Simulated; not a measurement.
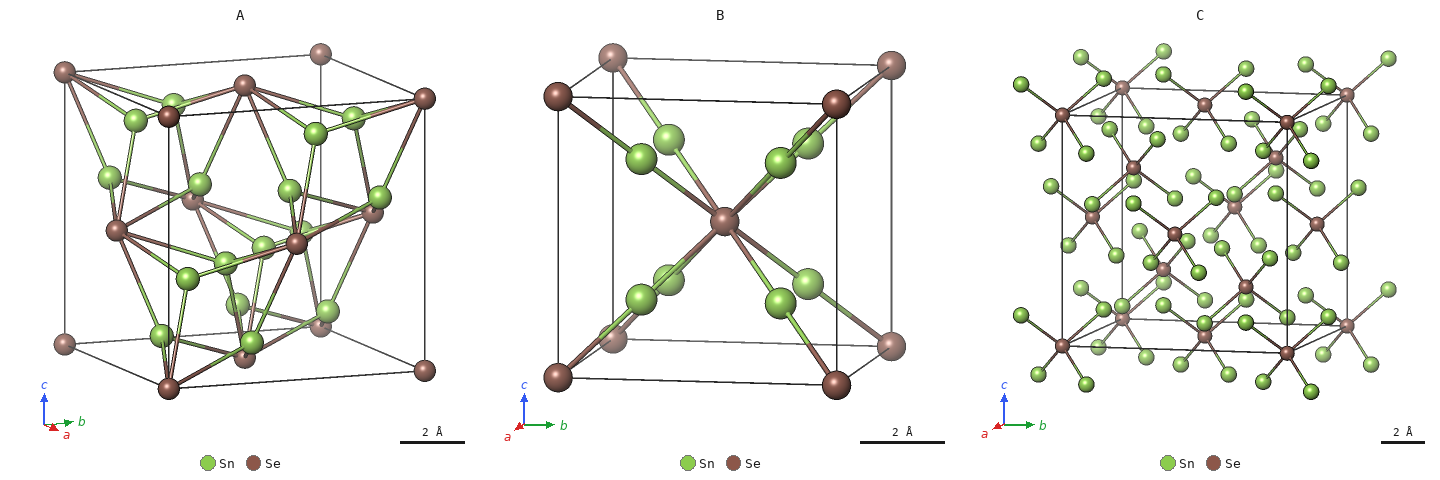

Three structures of Sn4Se, each relaxed to rest (conventional cells in solid outline, small ones repeated, each panel with its own scale). Method: DFT PBE, scalar-relativistic, plane waves, PAW, without spin polarisation.

Name the structure in each panel.

Answer. A: 20 atoms a cell on a face-centred cubic lattice, F-43m; B: 10 atoms a cell on a body-centred cubic lattice, Im-3m; C: 40 atoms a cell on a face-centred cubic lattice, Fd-3m.

Rank them by energy, lowest first.

Answer. C, then B (+18 meV/atom) and A (+171 meV/atom), energies at zero smearing.

Collect the results in a table.

Answer.
| panel | structure | E − E(lowest) (meV/atom) | volume (Å³/atom) | gap (eV) |
| --- | --- | --- | --- | --- |
| C | Fd-3m | 0 | 31.9 | metal |
| B | Im-3m | 18 | 31.5 | metal |
| A | F-43m | 171 | 33.4 | metal |

Some of these may be structure types tried for this composition rather than known phases, and the most stable form need not be among them. Gaps are taken on the k-mesh, the band path or extra points of each run.

Run times: 3 timed runs behind this (PBE cell relaxation; inputs of 5 to 10 atoms) took 30 to 86 s of wall time each, on one thread of Intel Xeon Platinum 8375C (Ice Lake). The hosts were shared, so the times are rough. The program was a development build.
